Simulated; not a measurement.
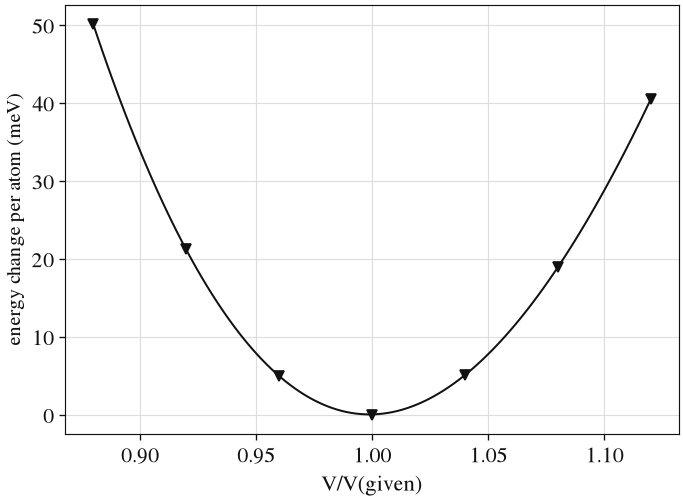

The picture above shows the energy change per atom against V/V(given) for La, space group Im-3m (No. 229).

Structure:
```yaml
crystal:
  lattice:
    - [-2.12638, 2.12638, 2.12638]
    - [2.12638, -2.12638, 2.12638]
    - [2.12638, 2.12638, -2.12638]
  atoms:
    - { symbol: La, position: [0.00000, 0.00000, 0.00000] }
```

How it was computed, with an electronic-structure code: plane-wave DFT, scalar-relativistic PAW made under PBE with cores redone for the functional, no dispersion; the given relaxed cell is scaled uniformly, energy at zero smearing counts from the unscaled cell, pressure at the given Fermi-Dirac smearing is positive in compression. Level: r2SCAN, no spin polarisation.

wave cutoff 500 eV; smearing width 0.1 eV; k mesh 12×12×12.

V(given) is 38.46 Å³/atom.

From this curve and the settings, what does the calculation give for the pressure at the same points?

The pressure falls from 3.77 GPa at V/V(given) 0.88 to −2.49 GPa at 1.12, and changes sign near 1.00.

```csv
V/V(given),pressure (GPa)
0.88,3.77
0.92,2.34
0.96,1.10
1.00,0.00
1.04,-0.95
1.08,-1.78
1.12,-2.49
```

Time and hardware: 7 timed runs behind this (r2SCAN equation of state) took 5.6 to 9.1 s of wall time each (median 8.2 s), on one thread of Intel Xeon Platinum 8259CL (Skylake/Cascade Lake). The hosts were shared, so the times are rough. The program was a development build.
